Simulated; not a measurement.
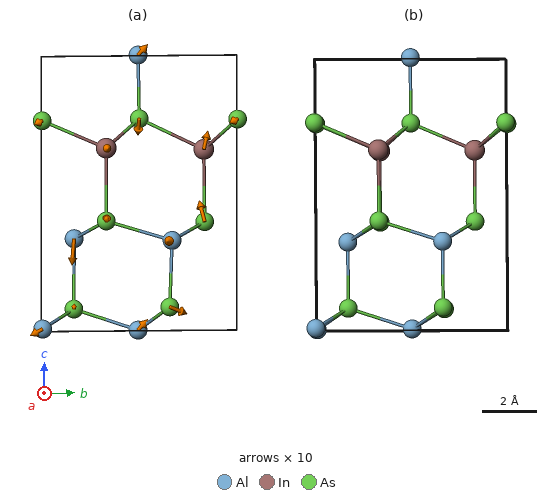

The structure of a crystal of Al2InAs3 (a generated structure, set up in P1) (coarse preliminary run) before (left) and after (right) a relaxation, at one scale. The orange arrows give the displacements (the part carried along by the change of the cell is left out), magnified 10 times.

A ball-and-stick model of the cell of the calculation, seen along the a axis.

The calculation used DFT PBE, scalar-relativistic, plane waves, PAW. (plane-wave cutoff 420 eV; k-point mesh 4 × 2 × 2; occupations gaussian; smearing width 0.1 eV; no spin polarisation; cell and atoms relaxed; force threshold 0.025 eV/Å; at most 60 steps)

Summarise the run.

Answer. An Al atom moves most relative to the cell: 0.10 Å roughly along −c. By element the largest moves are Al 0.10 Å, As 0.09 Å, In 0.08 Å. Cell: a 4.184 → 4.173 Å (−0.3 %), b 7.332 → 7.169 Å (−2.2 %), c 10.316 → 10.177 Å (−1.3 %), α 89.5° → 90.3°, β 91.5° → 90.0°, γ 88.4° → 89.9°. Volume −3.7 %. Among the contacts that change: Al–As 2.643 → 2.483 Å, Al–As 2.674 → 2.518 Å, As–In 2.739 → 2.610 Å, Al–As 2.626 → 2.523 Å. Among the angles between lasting bonds that change: Al–As–Al 114.7° → 107.8°, Al–As–In 102.5° → 107.8°, As–Al–As 103.0° → 108.1°. The space group stays P1 (No. 1). The energy falls by 37.3 meV per atom in 3 accepted moves (4 points after the start). Largest force component: 1.1 eV/Å at the start, 0.013 eV/Å at the end. The pressure goes from −1.95 to 0.01 GPa. At 1 point the geometry stayed and the basis and grid were re-selected for the new cell (energy shift of 0.2 meV per atom at most each time).

The PBE cell relaxation behind this (12 atoms in its input) needed 41 s of wall time on 4 threads of Arm Neoverse V1, with a peak memory of 0.92 GiB. The command was `dft run input.yaml --threads 4 --pin off --max-ram 8192MiB --backend cpu --events-out ev --progress --plain --runs-dir out`. The host was shared, and the program was a development build.
